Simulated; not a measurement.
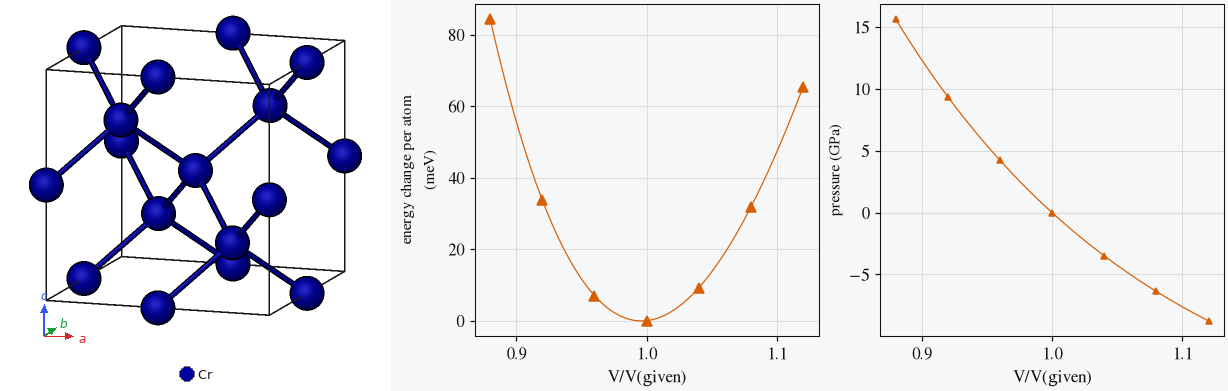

Energy change per atom and pressure against V/V(given) for Cr, space group Fd-3m (No. 227). The conventional cell is drawn beside the plot.

V(given) is 16.97 Å³/atom.

A third-order Birch–Murnaghan fit gives V0 = 16.90 Å³/atom, B0 = 96.8 GPa and B′ = 3.8. The energy change per atom is 84.37 meV at V/V(given) 0.88 and 65.39 meV at 1.12; the lowest computed point is at V/V(given) 1.00 (0.00 meV), in a single well. The pressure falls from 15.64 GPa at V/V(given) 0.88 to −8.75 GPa at 1.12, and changes sign near 1.00.

Calculation: plane-wave DFT, scalar-relativistic PAW made under PBE with cores redone for the functional, no dispersion; the given relaxed cell is scaled uniformly, energy at zero smearing counts from the unscaled cell, pressure at the given Fermi-Dirac smearing is positive in compression. Level: revPBE, no spin polarisation.

| setting | value |
| --- | --- |
| wave cutoff | 420 eV |
| smearing width | 0.1 eV |
| k mesh | 12×12×12 |

Cell as given: a = 3.634 Å, b = 3.634 Å, c = 3.634 Å, α = 60.00°, β = 60.00°, γ = 60.00°; 2 atoms.

Caveats: held non-magnetic: a magnetic state may lie lower.

One of the inputs:
```
crystal:
  lattice:
    - [0.0, 2.5349089204, 2.5349089204]
    - [2.5349089204, 0.0, 2.5349089204]
    - [2.5349089204, 2.5349089204, 0.0]
  atoms:
    - { symbol: Cr, position: [0.125, 0.125, 0.125] }
    - { symbol: Cr, position: [0.875, 0.875, 0.875] }
hamiltonian:
  xc: revpbe
  pseudopotentials:
    kind: paw
    paw:
      Cr: "pseudopotentials/Cr.paw"
basis:
  ecutwfc: 420
  fft_grid_basis: typed
kpoints:
  mp_grid: { grid: [12, 12, 12], shift: [0, 0, 0] }
magnetization:
  spin_polarized: false
scf:
  occupations: { method: fermi_dirac, width: 0.1 }
  lower_state_search: "off"
output:
  stress: true
```

Time and hardware: 7 timed runs behind this (revPBE equation of state; inputs of 2 atoms) needed 1.6 to 2.3 s of wall time each (median 1.9 s), on 2 threads (processor not recorded). The program was a development build.
